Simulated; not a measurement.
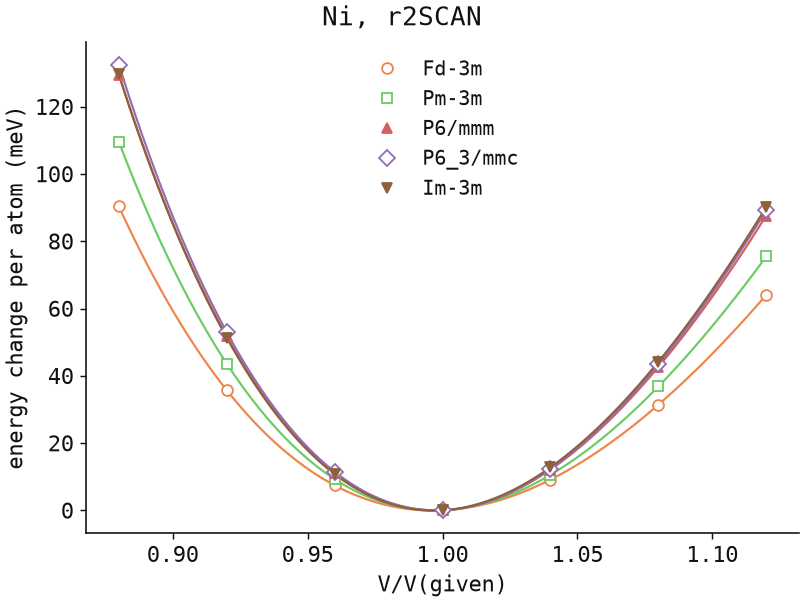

The figure shows the energy change per atom against V/V(given), with one curve for each structure, for Ni. Each energy curve has its own zero, so the curves don't rank the structures.

How it was computed, with an electronic-structure code: plane-wave DFT, scalar-relativistic PAW made under PBE with cores redone for the functional, no dispersion; the given relaxed cell is scaled uniformly, energy at zero smearing counts from the unscaled cell, pressure at the given Fermi-Dirac smearing is positive in compression. Level: r2SCAN, no spin polarisation.

wave cutoff 500 eV; smearing width 0.1 eV.

Settings that differ: Fd-3m: k mesh 12×12×12; Pm-3m: k mesh 15×15×15; P6/mmm: k mesh 10×10×15; P6_3/mmc: k mesh 17×17×5; Im-3m: k mesh 18×18×18; V(given) differs: Fd-3m 15.76 Å³/atom, Pm-3m 12.04 Å³/atom, P6/mmm 10.60 Å³/atom, P6_3/mmc 10.43 Å³/atom, Im-3m 10.47 Å³/atom.

The numbers behind the figure:

Fd-3m:
| V/V(given) | energy change per atom (meV) |
| --- | --- |
| 0.88 | 90.35 |
| 0.92 | 35.73 |
| 0.96 | 7.43 |
| 1.00 | 0.00 |
| 1.04 | 9.14 |
| 1.08 | 31.41 |
| 1.12 | 64.05 |

Pm-3m:
| V/V(given) | energy change per atom (meV) |
| --- | --- |
| 0.88 | 110 |
| 0.92 | 44 |
| 0.96 | 9 |
| 1.00 | 0 |
| 1.04 | 11 |
| 1.08 | 37 |
| 1.12 | 76 |

P6/mmm:
| V/V(given) | energy change per atom (meV) |
| --- | --- |
| 0.88 | 129 |
| 0.92 | 52 |
| 0.96 | 11 |
| 1.00 | 0 |
| 1.04 | 12 |
| 1.08 | 43 |
| 1.12 | 88 |

P6_3/mmc:
| V/V(given) | energy change per atom (meV) |
| --- | --- |
| 0.88 | 132 |
| 0.92 | 53 |
| 0.96 | 11 |
| 1.00 | 0 |
| 1.04 | 12 |
| 1.08 | 43 |
| 1.12 | 89 |

Im-3m:
| V/V(given) | energy change per atom (meV) |
| --- | --- |
| 0.88 | 130 |
| 0.92 | 51 |
| 0.96 | 11 |
| 1.00 | 0 |
| 1.04 | 13 |
| 1.08 | 44 |
| 1.12 | 90 |

Keep in mind: held non-magnetic: a magnetic state may lie lower.

Time and hardware: 35 timed runs behind this (r2SCAN equation of state) took 4.5 to 53 s of wall time each (median 9.7 s), on one thread of Intel Xeon Platinum 8259CL (Skylake/Cascade Lake). Launch command: `dft run input.yaml --threads 1 --pin off --max-ram 3584MiB --backend cpu --events-out ev --progress --plain --runs-dir out`. The hosts were shared, so the times are rough. The program was a development build.
